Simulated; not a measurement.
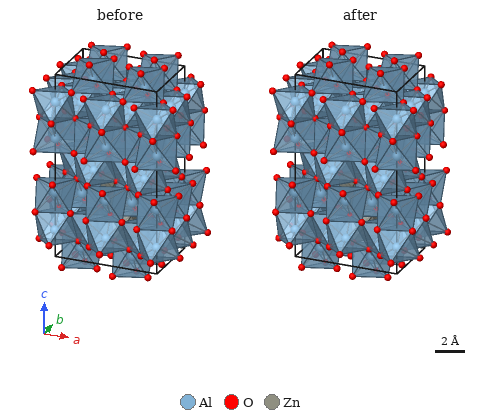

The structure of a defect cell of composition Al$_{46}$O$_{72}$Zn$_{2}$ before (left) and after (right) a relaxation, at one scale.

Style: polyhedral. Shown: the cell of the calculation, slightly off an axis.

Level of theory: DFT, PBEsol, PAW, plane waves. Settings: plane-wave cutoff 420 eV; k-point mesh 1 × 1 × 1; mesh shifted by (0.25, 0.25, 0.25); no spin polarisation; atoms relaxed in a fixed cell; force threshold 0.03 eV/Å; at most 80 steps.

Summarise the run.

An O atom moves most: 0.15 Å roughly along [−1 −2 −1]. By element the largest moves are O 0.15 Å, Al 0.07 Å, Zn 0.05 Å. The lattice vectors keep their values. Some distances before and after: O–Zn 1.952 → 2.091 Å, Al–O 2.046 → 1.915 Å, O–Zn 1.826 → 1.952 Å, O–Zn 1.854 → 1.956 Å. Bond angles that change, for instance: Al–O–Al 116.6° → 126.0°, O–Al–O 105.0° → 98.0°, O–Al–O 85.1° → 91.5°. Over 4 geometry steps the energy falls by 2.262 eV per cell of the calculation. Largest force component: 2.5 eV/Å at the start, 0.022 eV/Å at the end. The run took 6 s on 1 × NVIDIA GB200 with 8 threads of Arm Neoverse-V2, peak memory 1.9 GiB.
